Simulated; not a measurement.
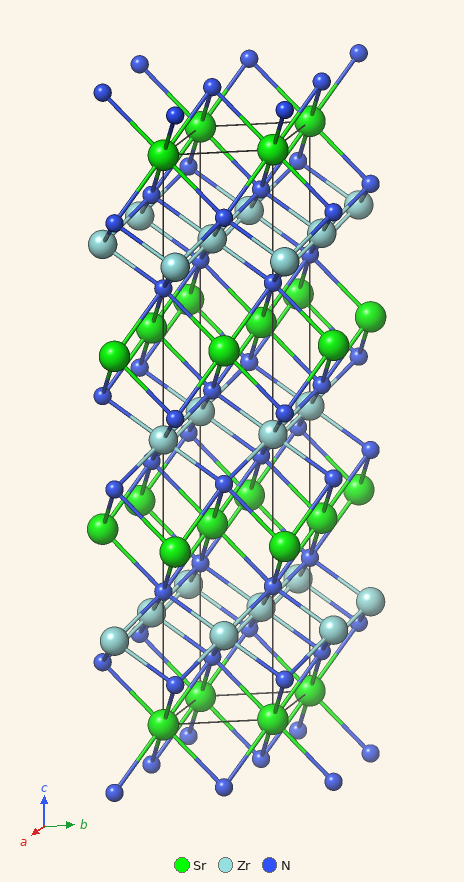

We look at a ball-and-stick model of the crystal slightly off an axis. The frame is the conventional unit cell; atoms at its boundary are shown with their periodic copies. Atoms outside the box are added where they are bonded to one inside.

SrZrN₂, α-NaFeO₂ type, space group R-3m (No. 166), a = 3.344 Å, b = 3.344 Å, c = 17.750 Å, α = 90.00°, β = 90.00°, γ = 120.00°. Origin of the cell: a structure type filled with these elements by a generator (whether the compound takes this form wasn't checked). The cell was then strained or its atoms displaced on purpose. It was the input of a calculation with the program.

This one geometry was computed with an electronic-structure code (DFT, plane waves, PAW) at three levels of theory: PBE, r2SCAN and HSE06. It was relaxed with r2SCAN and then strained.

Question: Which level gives the highest pressure at this volume, and what does that say about its equilibrium volume?

Answer: Highest: PBE (4.2 GPa), which points to the largest equilibrium volume. Lowest, with the smallest volume: HSE06 (1.0 GPa). Levels within 0.5 GPa of each other can't be told apart.

Question: How does the band gap change with the level of theory?

Answer: PBE: a gap of 0.25 eV, indirect; r2SCAN: a gap of 0.59 eV, indirect; HSE06: a gap of 1.13 eV, indirect.

Question: Collect the results in a table.

Answer:
| level | cutoff (eV) | k-mesh of the run's cell | gap (eV) | pressure (GPa) |
| --- | --- | --- | --- | --- |
| PBE | 420 | 8×8×8 | 0.25 | 4.2 |
| r2SCAN | 500 | 8×8×8 | 0.59 | 2.9 |
| HSE06 | 420 | 6×6×6 | 1.13 | 1.0 |

Gaps are taken on the k-mesh, the band path or extra points of each run.

Wall times with 4 atoms in the input: PBE single point, 0.91 s; r2SCAN single point, 2.1 s; HSE06 single point, 40 s. They ran on 4 threads (processor not recorded). Launch command: `dft run input.yaml --threads 4 --pin off --max-ram 3686MiB --backend cpu --events-out ev --progress --plain --runs-dir out`. This isn't a like-for-like benchmark. The program was a development build.
